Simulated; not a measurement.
System: NiAs-type KBr, space group P6_3/mmc, 4 atoms in the cell, relaxed with r2SCAN; a = 4.559 Å, c = 8.020 Å (hexagonal axes). Starting point: PBE, built-in PAW set, no spin polarisation, no spin-orbit coupling, 6×6×2 k mesh, 420 eV cutoff, fixed occupations. Many-body step: G0W0 with empty bands 430, screening cutoff 120 eV and frequency treatment contour deformation.

In PBE the smallest gap over these k points is 4.35 eV, with direct gaps of 4.35 eV at Γ, 5.70 eV at A and 6.34 eV at M.

### What does G0W0 give?

Over the k points that were corrected, the smallest gap goes from 4.35 eV in PBE (direct at Γ) to 6.84 eV in G0W0 (direct at Γ), a change of +2.49 eV (+57 %). Counted from the valence top, the lowest empty level moves by +2.49 eV at Γ, +2.56 eV at A and +2.83 eV at M; over the 14 points that were corrected the shifts run from +2.49 to +2.87 eV: a spread of 0.38 eV on a mean of 2.69 eV, so one scissor shift describes this level only roughly. Only two empty levels a point were corrected, so a higher one could drop under them. The quasiparticle weight (renormalisation factor) lies between 0.80 and 0.86 for the top filled and first empty levels.

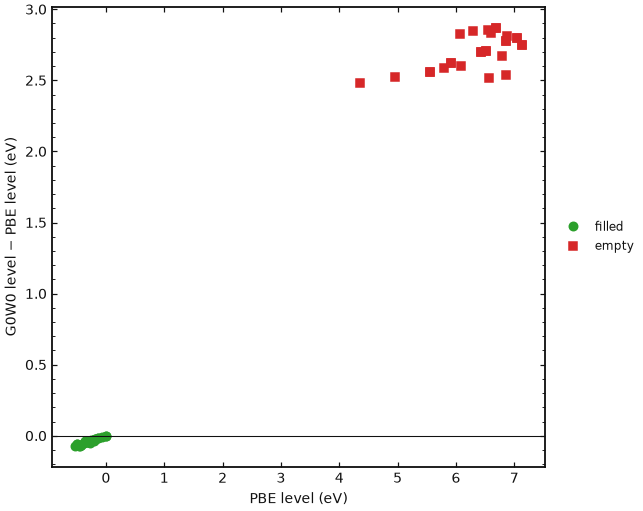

Change of each level from PBE to G0W0 against its PBE energy, both sets counted from their own valence top.

| k point | PBE direct gap (eV) | G0W0 direct gap (eV) |
| --- | --- | --- |
| Γ | 4.35 | 6.84 |
| A | 5.70 | 8.27 |
| M | 6.34 | 9.22 |

Spin-orbit coupling is left out, which matters for Br. The k mesh is thin for GW. The usual form of KBr is rocksalt. Bands, cutoffs and mesh are finite, so these values aren't at the basis limit.

Cost: the run behind this (4 atoms in its input) needed 15 min of wall time on 2 threads of Intel Xeon at 2.5 GHz (Skylake/Cascade Lake), with a peak memory of 1.1 GiB. Launch command: `dft run input.yaml --threads 2 --pin off --max-ram 2211MiB --backend cpu --events-out ev --progress --plain --runs-dir out`. The host was shared, and the program was a development build.
